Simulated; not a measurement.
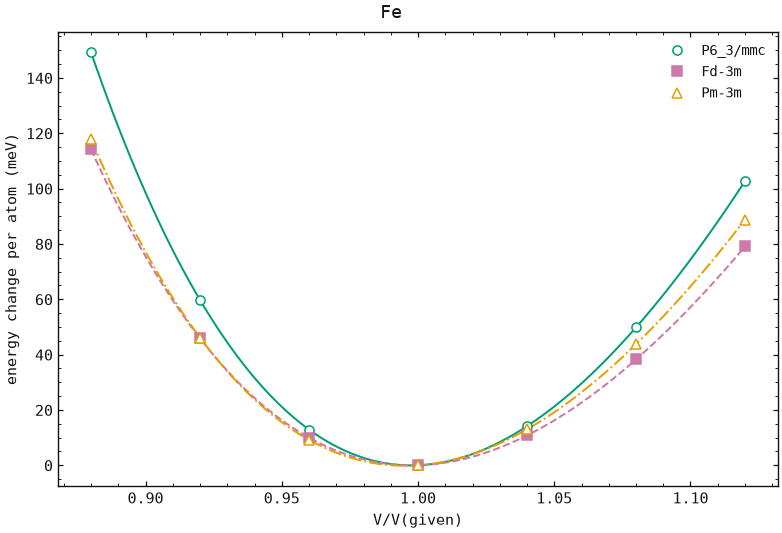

Calculation: plane-wave DFT, scalar-relativistic PAW made under PBE with cores redone for the functional, no dispersion; the given relaxed cell is scaled uniformly, energy at zero smearing counts from the unscaled cell, pressure at the given Fermi-Dirac smearing is positive in compression. Level: BLYP, no spin polarisation.

wave cutoff 420 eV; smearing width 0.1 eV.

Caption: Energy change per atom against V/V(given), with one curve for each structure, for Fe. Each energy curve has its own zero, so the curves don't rank the structures.

Settings that differ: P6_3/mmc: k mesh 16×16×5; Fd-3m: k mesh 12×12×12; Pm-3m: k mesh 15×15×15; V(given) differs: P6_3/mmc 10.68 Å³/atom, Fd-3m 15.10 Å³/atom, Pm-3m 12.20 Å³/atom.

The fitted equilibrium volumes, smallest first, are P6_3/mmc 10.65, Pm-3m 12.14, Fd-3m 15.07 Å³/atom. The fitted bulk moduli, smallest first, are Fd-3m 139, Pm-3m 186, P6_3/mmc 255 GPa.

Limits of the calculation: held non-magnetic: a magnetic state may lie lower.

Time and hardware: 21 timed runs behind this (BLYP equation of state) took 0.57 to 6.8 s of wall time each (median 2 s), on 2 threads of various AMD EPYC, Arm Neoverse and Intel Xeon processors. The hosts were shared with other jobs. The program was a development build.
